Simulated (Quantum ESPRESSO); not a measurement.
## Run report: WS2, geometry relaxation (part 2 of 3)

WS2 (3 atoms in the cell); Kohn-Sham DFT of a periodic cell, PBE, SSSP 1.3 efficiency PBE, no spin polarisation (Quantum ESPRESSO 7.5); cutoff 748.31 eV, 10×10×1 k-mesh, Gaussian smearing of 0.02 eV. 

Geometry of the input (Å; fractional positions):
```
3.2161  0.0000  0.0000
-1.6080  2.7852  0.0000
0.0000  0.0000  21.1400
S  0.6667  0.3333  0.4257
W  0.3333  0.6667  0.5000
S  0.6667  0.3333  0.5743
```

### What the program printed, continued
```
   -75.0710 -39.4544 -39.2607 -39.2422 -13.6289 -13.3078  -7.1397  -6.0520
    -5.2796  -4.3930  -3.0627  -3.0009  -1.6662   1.6284   2.1405   3.0147
     3.4394   4.5251   7.0116   7.1503

          k = 0.2000 0.3464 0.0000 (  8759 PWs)   bands (ev):

   -75.0738 -39.3850 -39.2579 -39.2531 -14.1276 -13.4716  -6.3987  -5.4276
    -5.3891  -4.5030  -3.5743  -2.5123  -1.8319   1.1544   1.8834   2.1527
     3.7125   6.2271   6.4660   6.5277

          k = 0.2000 0.4619 0.0000 (  8820 PWs)   bands (ev):

   -75.0710 -39.4226 -39.2935 -39.2422 -13.6449 -13.2955  -6.6936  -6.1232
    -5.1473  -4.4380  -4.0556  -2.8886  -1.5906   1.4201   2.1436   2.4953
     3.8775   5.5219   7.0524   7.4047

          k = 0.2000 0.5774 0.0000 (  8829 PWs)   bands (ev):

   -75.0699 -39.4357 -39.3082 -39.2380 -13.4420 -13.2218  -6.7990  -6.3904
    -5.2022  -4.3323  -4.1426  -3.1142  -1.3374   1.2406   2.5682   2.6477
     3.8792   4.8771   7.1625   8.2707

          k = 0.3000 0.5196 0.0000 (  8847 PWs)   bands (ev):

   -75.0694 -39.4089 -39.3462 -39.2364 -13.3729 -13.1846  -6.5429  -6.4130
    -5.2033  -4.7884  -4.2417  -3.2089  -1.1508   0.9028   2.4091   2.7728
     4.2429   5.5011   6.2686   8.1164

     the Fermi energy is     0.6186 ev

!    total energy              =    -207.51994006 Ry
     estimated scf accuracy    <          4.1E-11 Ry
     smearing contrib. (-TS)   =      -0.00000000 Ry
     internal energy E=F+TS    =    -207.51994006 Ry

     The total energy is F=E-TS. E is the sum of the following terms:
     one-electron contribution =   -1180.47061325 Ry
     hartree contribution      =     589.51953652 Ry
     xc contribution           =     -58.13508950 Ry
     ewald contribution        =     441.56622616 Ry

     convergence has been achieved in   6 iterations

     negative rho (up, down):  6.708E-02 0.000E+00

     Forces acting on atoms (cartesian axes, Ry/au):

     atom    1 type  1   force =    -0.00000000    0.00000000    0.00336689
     atom    2 type  2   force =     0.00000000    0.00000000    0.00000000
     atom    3 type  1   force =     0.00000000    0.00000000   -0.00336689

     Total force =     0.004762     Total SCF correction =     0.000013
     Energy error            =      5.0E-05 Ry
     Gradient error          =      3.4E-03 Ry/Bohr

     number of scf cycles    =   2
     number of bfgs steps    =   1

     energy             old  =    -207.5198904592 Ry
     energy             new  =    -207.5199400621 Ry

     CASE: energy            _new < energy            _old

     new trust radius        =       0.0061166341 bohr
     new conv_thr            =            3.0E-11 Ry

ATOMIC_POSITIONS (crystal)
S                0.6666666667        0.3333333333        0.4260255115
W                0.3333333333        0.6666666667        0.5000000000
S                0.6666666667        0.3333333333        0.5739744885

     NEW-OLD atomic charge density approx. for the potential

     negative rho (up, down):  6.708E-02 0.000E+00

     Self-consistent Calculation

     iteration #  1     ecut=    55.00 Ry     beta= 0.50
     Davidson diagonalization with overlap
     ethr =  1.00E-06,  avg # of iterations =  4.0

     Threshold (ethr) on eigenvalues was too large:
     Diagonalizing with lowered threshold

     Davidson diagonalization with overlap
     ethr =  1.71E-08,  avg # of iterations =  4.0

     negative rho (up, down):  6.708E-02 0.000E+00

     total energy              =    -207.51996486 Ry
     estimated scf accuracy    <       0.00000462 Ry

     iteration #  2     ecut=    55.00 Ry     beta= 0.50
     Davidson diagonalization with overlap
     ethr =  1.78E-08,  avg # of iterations =  2.0

     negative rho (up, down):  6.708E-02 0.000E+00

     total energy              =    -207.51996489 Ry
     estimated scf accuracy    <       0.00000970 Ry

     iteration #  3     ecut=    55.00 Ry     beta= 0.50
     Davidson diagonalization with overlap
     ethr =  1.78E-08,  avg # of iterations =  2.0

     negative rho (up, down):  6.708E-02 0.000E+00

     total energy              =    -207.51996644 Ry
     estimated scf accuracy    <       0.00000024 Ry

     iteration #  4     ecut=    55.00 Ry     beta= 0.50
     Davidson diagonalization with overlap
     ethr =  9.11E-10,  avg # of iterations =  2.0

     negative rho (up, down):  6.708E-02 0.000E+00

     total energy              =    -207.51996647 Ry
     estimated scf accuracy    <       0.00000002 Ry

     iteration #  5     ecut=    55.00 Ry     beta= 0.50
     Davidson diagonalization with overlap
     ethr =  6.12E-11,  avg # of iterations =  2.7

     negative rho (up, down):  6.708E-02 0.000E+00

     total energy              =    -207.51996648 Ry
     estimated scf accuracy    <          8.3E-10 Ry

     iteration #  6     ecut=    55.00 Ry     beta= 0.50
     Davidson diagonalization with overlap
     ethr =  3.21E-12,  avg # of iterations =  3.4

     negative rho (up, down):  6.708E-02 0.000E+00

     total energy              =    -207.51996648 Ry
     estimated scf accuracy    <          7.1E-11 Ry

     iteration #  7     ecut=    55.00 Ry     beta= 0.50
     Davidson diagonalization with overlap
     ethr =  2.71E-13,  avg # of iterations =  3.9

     negative rho (up, down):  6.708E-02 0.000E+00

     End of self-consistent calculation

          k = 0.0000 0.0000 0.0000 (  8741 PWs)   bands (ev):

   -75.0838 -39.2961 -39.1760 -39.1760 -15.6408 -14.0171  -7.2153  -3.8807
    -3.8807  -3.0005  -2.6730  -2.6730  -0.9418   1.8062   1.8062   1.9777
     1.9777   3.8587   4.3645   4.4232

          k = 0.0000 0.1155 0.0000 (  8781 PWs)   bands (ev):

   -75.0825 -39.2910 -39.2048 -39.1827 -15.4843 -13.9607  -7.0282  -4.2835
    -3.7281  -3.5695  -2.9130  -2.3800  -1.0464   1.6431   1.6912   1.8411
     2.0959   4.2921   4.5577   4.8175

          k = 0.0000 0.2309 0.0000 (  8771 PWs)   bands (ev):

   -75.0789 -39.2797 -39.2775 -39.2003 -15.0501 -13.8050  -6.5609  -5.1267
    -4.3624  -3.4287  -3.3236  -2.4451  -1.4847   1.3187   1.5816   1.8379
     2.7055   4.9182   5.1111   5.5583

          k = 0.0000 0.3464 0.0000 (  8794 PWs)   bands (ev):

   -75.0745 -39.3708 -39.2607 -39.2220 -14.4476 -13.5933  -6.4847  -5.5237
    -5.1565  -3.9335  -2.8299  -2.7519  -2.0470   1.4637   1.4672   2.3801
     3.2464   5.5797   5.9257   6.1836

          k = 0.0000 0.4619 0.0000 (  8826 PWs)   bands (ev):

   -75.0709 -39.4435 -39.2472 -39.2394 -13.8790 -13.4022  -7.0855  -5.7736
    -5.3459  -4.2769  -2.9718  -2.4645  -2.0874   1.5894   1.8703   2.8562
     3.5531   4.8170   6.4850   6.4933

          k = 0.0000-0.5774 0.0000 (  8820 PWs)   bands (ev):

   -75.0696 -39.4710 -39.2460 -39.2420 -13.6328 -13.3234  -7.3643  -6.0091
    -5.3406  -4.3969  -3.0411  -2.3411  -1.8886   1.7137   2.1763   3.0044
     3.6445   4.0250   6.6160   6.8144

          k = 0.1000 0.1732 0.0000 (  8809 PWs)   bands (ev):

   -75.0800 -39.2817 -39.2546 -39.1970 -15.1886 -13.8543  -6.6893  -4.8874
    -4.0637  -3.4823  -3.4762  -2.2385  -1.3184   1.3289   1.6337   1.6463
     2.6171   4.7547   4.9331   5.3879

          k = 0.1000 0.2887 0.0000 (  8779 PWs)   bands (ev):

   -75.0760 -39.3325 -39.2665 -39.2216 -14.6668 -13.6677  -6.2818  -5.5379
    -4.7656  -4.0991  -3.1900  -2.3817  -1.7941   1.1281   1.6431   1.9223
     3.2468   5.4615   5.6400   6.1287

          k = 0.1000 0.4041 0.0000 (  8793 PWs)   bands (ev):

   -75.0720 -39.4091 -39.2514 -39.2464 -14.0694 -13.4590  -6.7029  -5.5665
    -5.3673  -4.3424  -3.1448  -2.7341  -1.9125   1.3347   1.8391   2.4894
     3.5732   5.7137   6.3738   6.5087

          k = 0.1000 0.5196 0.0000 (  8807 PWs)   bands (ev):

   -75.0696 -39.4559 -39.2617 -39.2420 -13.6427 -13.3157  -7.1517  -6.0603
    -5.2891  -4.4049  -3.0718  -2.9956  -1.6723   1.6256   2.1383   3.0224
     3.4504   4.5288   7.0224   7.1533

          k = 0.2000 0.3464 0.0000 (  8759 PWs)   bands (ev):

   -75.0725 -39.3864 -39.2589 -39.2530 -14.1413 -13.4780  -6.4153  -5.4407
    -5.3961  -4.5094  -3.5853  -2.5088  -1.8386   1.1620   1.8815   2.1566
     3.7248   6.2257   6.4660   6.5440

          k = 0.2000 0.4619 0.0000 (  8820 PWs)   bands (ev):

   -75.0696 -39.4240 -39.2946 -39.2420 -13.6585 -13.3032  -6.7068  -6.1361
    -5.1558  -4.4433  -4.0648  -2.8842  -1.5978   1.4213   2.1400   2.5042
     3.8881   5.5307   7.0586   7.4049

          k = 0.2000 0.5774 0.0000 (  8829 PWs)   bands (ev):

   -75.0685 -39.4372 -39.3093 -39.2378 -13.4557 -13.2301  -6.8101  -6.4030
    -5.2126  -4.3377  -4.1507  -3.1091  -1.3438   1.2320   2.5717   2.6599
     3.8868   4.8842   7.1711   8.2724

          k = 0.3000 0.5196 0.0000 (  8847 PWs)   bands (ev):

   -75.0681 -39.4103 -39.3473 -39.2362 -13.3865 -13.1931  -6.5572  -6.4241
    -5.2134  -4.7968  -4.2444  -3.2042  -1.1570   0.8922   2.4216   2.7798
     4.2517   5.5127   6.2705   8.1164

     the Fermi energy is     0.6203 ev

!    total energy              =    -207.51996648 Ry
     estimated scf accuracy    <          6.7E-12 Ry
     smearing contrib. (-TS)   =      -0.00000000 Ry
     internal energy E=F+TS    =    -207.51996648 Ry

     The total energy is F=E-TS. E is the sum of the following terms:
     one-electron contribution =   -1181.32615916 Ry
     hartree contribution      =     589.94510628 Ry
     xc contribution           =     -58.14042886 Ry
     ewald contribution        =     442.00151526 Ry

     convergence has been achieved in   7 iterations

     negative rho (up, down):  6.708E-02 0.000E+00

     Forces acting on atoms (cartesian axes, Ry/au):

     atom    1 type  1   force =    -0.00000000   -0.00000000    0.00094707
     atom    2 type  2   force =     0.00000000    0.00000000    0.00000000
     atom    3 type  1   force =     0.00000000    0.00000000   -0.00094707

     Total force =     0.001339     Total SCF correction =     0.000003
     Energy error            =      2.6E-05 Ry
     Gradient error          =      9.5E-04 Ry/Bohr

     number of scf cycles    =   3
     number of bfgs steps    =   2

     energy             old  =    -207.5199400621 Ry
     energy             new  =    -207.5199664755 Ry

     CASE: energy            _new < energy            _old

     new trust radius        =       0.0023939262 bohr
     new conv_thr            =            1.4E-11 Ry

ATOMIC_POSITIONS (crystal)
S                0.6666666667        0.3333333333        0.4260854364
W                0.3333333333        0.6666666667        0.5000000000
S                0.6666666667        0.3333333333        0.5739145636

     NEW-OLD atomic charge density approx. for the potential

     negative rho (up, down):  6.708E-02 0.000E+00

     Self-consistent Calculation

     iteration #  1     ecut=    55.00 Ry     beta= 0.50
     Davidson diagonalization with overlap
     ethr =  1.00E-06,  avg # of iterations =  2.0

     Threshold (ethr) on eigenvalues was too large:
     Diagonalizing with lowered threshold

     Davidson diagonalization with overlap
     ethr =  4.01E-09,  avg # of iterations =  4.4

     negative rho (up, down):  6.708E-02 0.000E+00

     total energy              =    -207.51996849 Ry
     estimated scf accuracy    <       0.00000068 Ry

     iteration #  2     ecut=    55.00 Ry     beta= 0.50
     Davidson diagonalization with overlap
     ethr =  2.63E-09,  avg # of iterations =  2.0

     negative rho (up, down):  6.708E-02 0.000E+00

     total energy              =    -207.51996849 Ry
     estimated scf accuracy    <       0.00000141 Ry

     iteration #  3     ecut=    55.00 Ry     beta= 0.50
     Davidson diagonalization with overlap
     ethr =  2.63E-09,  avg # of iterations =  2.0

     negative rho (up, down):  6.707E-02 0.000E+00

     total energy              =    -207.51996872 Ry
     estimated scf accuracy    <       0.00000004 Ry

     iteration #  4     ecut=    55.00 Ry     beta= 0.50
     Davidson diagonalization with overlap
     ethr =  1.41E-10,  avg # of iterations =  2.0

     negative rho (up, down):  6.708E-02 0.000E+00

     total energy              =    -207.51996873 Ry
     estimated scf accuracy    <          2.4E-09 Ry

     iteration #  5     ecut=    55.00 Ry     beta= 0.50
     Davidson diagonalization with overlap
     ethr =  9.09E-12,  avg # of iterations =  2.6

     negative rho (up, down):  6.708E-02 0.000E+00

     total energy              =    -207.51996873 Ry
     estimated scf accuracy    <          1.1E-10 Ry

     iteration #  6     ecut=    55.00 Ry     beta= 0.50
     Davidson diagonalization with overlap
     ethr =  4.25E-13,  avg # of iterations =  3.9

     negative rho (up, down):  6.708E-02 0.000E+00

     End of self-consistent calculation

          k = 0.0000 0.0000 0.0000 (  8741 PWs)   bands (ev):

   -75.0833 -39.2961 -39.1763 -39.1763 -15.6467 -14.0180  -7.2184  -3.8891
    -3.8891  -2.9979  -2.6793  -2.6793  -0.9380   1.8059   1.8059   1.9809
     1.9809   3.8588   4.3648   4.4222

          k = 0.0000 0.1155 0.0000 (  8781 PWs)   bands (ev):

   -75.0819 -39.2910 -39.2052 -39.1831 -15.4902 -13.9617  -7.0314  -4.2916
    -3.7363  -3.5716  -2.9193  -2.3811  -1.0434   1.6466   1.6911   1.8440
     2.0961   4.2928   4.5579   4.8171

          k = 0.0000 0.2309 0.0000 (  8771 PWs)   bands (ev):

   -75.0784 -39.2801 -39.2774 -39.2007 -15.0557 -13.8065  -6.5648  -5.1334
    -4.3656  -3.4351  -3.3314  -2.4439  -1.4835   1.3226   1.5836   1.8384
     2.7072   4.9189   5.1112   5.5589

          k = 0.0000 0.3464 0.0000 (  8794 PWs)   bands (ev):

   -75.0740 -39.3713 -39.2607 -39.2223 -14.4531 -13.5955  -6.4908  -5.5270
    -5.1595  -3.9399  -2.8367  -2.7499  -2.0475   1.4642   1.4705   2.3817
     3.2498   5.5811   5.9257   6.1858

          k = 0.0000 0.4619 0.0000 (  8826 PWs)   bands (ev):

   -75.0704 -39.4441 -39.2471 -39.2398 -13.8844 -13.4051  -7.0907  -5.7759
    -5.3493  -4.2833  -2.9695  -2.4700  -2.0885   1.5881   1.8717   2.8585
     3.5578   4.8176   6.4881   6.4940

          k = 0.0000-0.5774 0.0000 (  8820 PWs)   bands (ev):

   -75.0690 -39.4716 -39.2464 -39.2419 -13.6383 -13.3265  -7.3688  -6.0111
    -5.3444  -4.4034  -3.0387  -2.3460  -1.8894   1.7116   2.1756   3.0067
     3.6496   4.0256   6.6177   6.8201

          k = 0.1000 0.1732 0.0000 (  8809 PWs)   bands (ev):

   -75.0795 -39.2816 -39.2550 -39.1973 -15.1943 -13.8556  -6.6929  -4.8946
    -4.0666  -3.4881  -3.4841  -2.2385  -1.3168   1.3326   1.6337   1.6487
     2.6185   4.7554   4.9333   5.3884

          k = 0.1000 0.2887 0.0000 (  8779 PWs)   bands (ev):

   -75.0755 -39.3330 -39.2665 -39.2220 -14.6723 -13.6696  -6.2874  -5.5425
    -4.7693  -4.1038  -3.1965  -2.3807  -1.7947   1.1311   1.6449   1.9230
     3.2502   5.4621   5.6400   6.1293

          k = 0.1000 0.4041 0.0000 (  8793 PWs)   bands (ev):

   -75.0715 -39.4096 -39.2513 -39.2468 -14.0748 -13.4616  -6.7088  -5.5701
    -5.3705  -4.3469  -3.1493  -2.7325  -1.9150   1.3366   1.8388   2.4913
     3.5778   5.7155   6.3760   6.5087

          k = 0.1000 0.5196 0.0000 (  8807 PWs)   bands (ev):

   -75.0690 -39.4565 -39.2621 -39.2419 -13.6481 -13.3188  -7.1563  -6.0635
    -5.2929  -4.4096  -3.0754  -2.9935  -1.6747   1.6245   2.1374   3.0253
     3.4547   4.5302   7.0266   7.1545

          k = 0.2000 0.3464 0.0000 (  8759 PWs)   bands (ev):

   -75.0719 -39.3869 -39.2593 -39.2529 -14.1467 -13.4805  -6.4218  -5.4458
    -5.3988  -4.5119  -3.5896  -2.5075  -1.8412   1.1649   1.8807   2.1581
     3.7297   6.2251   6.4660   6.5503

          k = 0.2000 0.4619 0.0000 (  8820 PWs)   bands (ev):

   -75.0690 -39.4246 -39.2950 -39.2419 -13.6639 -13.3063  -6.7119  -6.1411
    -5.1592  -4.4454  -4.0685  -2.8824  -1.6006   1.4217   2.1386   2.5076
     3.8922   5.5341   7.0611   7.4050

          k = 0.2000 0.5774 0.0000 (  8829 PWs)   bands (ev):

   -75.0679 -39.4377 -39.3097 -39.2377 -13.4611 -13.2334  -6.8144  -6.4080
    -5.2167  -4.3398  -4.1539  -3.1071  -1.3463   1.2287   2.5731   2.6647
     3.8898   4.8870   7.1744   8.2729

          k = 0.3000 0.5196 0.0000 (  8847 PWs)   bands (ev):

   -75.0675 -39.4109 -39.3478 -39.2361 -13.3919 -13.1964  -6.5629  -6.4284
    -5.2174  -4.8000  -4.2455  -3.2024  -1.1595   0.8880   2.4266   2.7826
     4.2551   5.5172   6.2713   8.1164

     the Fermi energy is     0.6207 ev

!    total energy              =    -207.51996873 Ry
     estimated scf accuracy    <          4.3E-12 Ry
     smearing contrib. (-TS)   =      -0.00000000 Ry
     internal energy E=F+TS    =    -207.51996873 Ry

     The total energy is F=E-TS. E is the sum of the following terms:
     one-electron contribution =   -1181.66086843 Ry
     hartree contribution      =     590.11153355 Ry
     xc contribution           =     -58.14252149 Ry
     ewald contribution        =     442.17188765 Ry

     convergence has been achieved in   6 iterations

     negative rho (up, down):  6.708E-02 0.000E+00

     Forces acting on atoms (cartesian axes, Ry/au):

     atom    1 type  1   force =    -0.00000000   -0.00000000   -0.00000644
     atom    2 type  2   force =     0.00000000    0.00000000    0.00000000
     atom    3 type  1   force =     0.00000000   -0.00000000    0.00000644

     Total force =     0.000009     Total SCF correction =     0.000004
     SCF correction compared to forces is large: reduce conv_thr to get better values
     Energy error            =      2.3E-06 Ry
     Gradient error          =      6.4E-06 Ry/Bohr

     bfgs converged in   4 scf cycles and   3 bfgs steps
     (criteria: energy <  1.0E-05 Ry, force <  4.0E-04 Ry/Bohr)

     End of BFGS Geometry Optimization

     Final energy             =    -207.5199687284 Ry

     File ./tmp/pwscf.bfgs deleted, as requested
Begin final coordinates

ATOMIC_POSITIONS (crystal)
S                0.6666666667        0.3333333333        0.4260854364
W                0.3333333333        0.6666666667        0.5000000000
S                0.6666666667        0.3333333333        0.5739145636
End final coordinates

=------------------------------------------------------------------------------=
   JOB DONE.
=------------------------------------------------------------------------------=
```

### Trajectory as extended XYZ (Å, eV, eV/Å), 4 frames, from step=0 to step=3
```
3
Lattice="3.2161 0.0000 0.0000 -1.6080 2.7852 0.0000 0.0000 0.0000 21.1400" Properties=species:S:1:pos:R:3:forces:R:3 step=0 energy=-2823.45195
S     1.6080    0.9284    9.0000    0.0000   0.0000   0.1430
W     0.0000    1.8568   10.5700    0.0000   0.0000   0.0000
S     1.6080    0.9284   12.1400    0.0000   0.0000  -0.1430
3
Lattice="3.2161 0.0000 0.0000 -1.6080 2.7852 0.0000 0.0000 0.0000 21.1400" Properties=species:S:1:pos:R:3:forces:R:3 step=1 energy=-2823.45262
S     1.6080    0.9284    9.0029    0.0000   0.0000   0.0866
W     0.0000    1.8568   10.5700    0.0000   0.0000   0.0000
S     1.6080    0.9284   12.1371    0.0000   0.0000  -0.0866
3
Lattice="3.2161 0.0000 0.0000 -1.6080 2.7852 0.0000 0.0000 0.0000 21.1400" Properties=species:S:1:pos:R:3:forces:R:3 step=2 energy=-2823.45298
S     1.6080    0.9284    9.0062    0.0000   0.0000   0.0244
W     0.0000    1.8568   10.5700    0.0000   0.0000   0.0000
S     1.6080    0.9284   12.1338    0.0000   0.0000  -0.0244
3
Lattice="3.2161 0.0000 0.0000 -1.6080 2.7852 0.0000 0.0000 0.0000 21.1400" Properties=species:S:1:pos:R:3:forces:R:3 step=3 energy=-2823.45301
S     1.6080    0.9284    9.0074    0.0000   0.0000  -0.0002
W     0.0000    1.8568   10.5700    0.0000   0.0000   0.0000
S     1.6080    0.9284   12.1326    0.0000   0.0000   0.0002
```

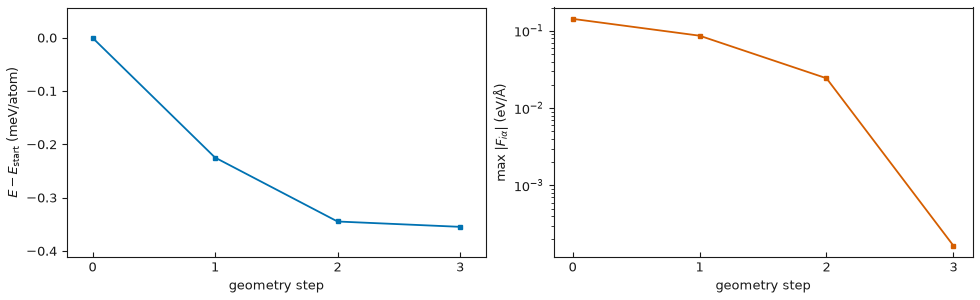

**Figure 1.** Progress of the relaxation, step by step (steps are counted from 0). Over 3 geometry steps the energy falls by 0.4 meV per atom. The largest force component goes from 0.14 to 0.00017 eV/Å. The largest moves, 0.007 Å, are those of S1 and S3. W stays in place. The cell doesn't change. Distances before and after: S1–W2 2.432 → 2.427 Å. (Atoms are counted from 1 in the order of the input.)

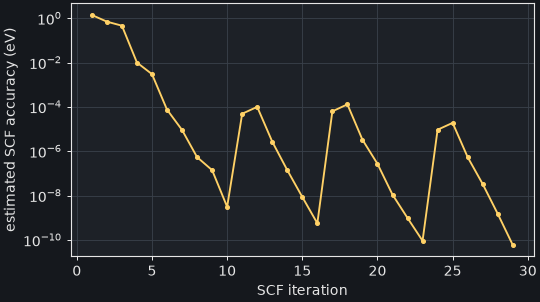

**Figure 2.** Convergence of the self-consistent field: estimated SCF accuracy against the iteration. The field takes 29 iterations in all.

Run time: the PBE relaxation behind this (3 atoms in its input) took 11 min of wall time on one thread of AMD EPYC 7571. Command: `OMP_NUM_THREADS=1 pw.x -in pw.in > pw.out`. The host was shared with other jobs, which can slow a run.
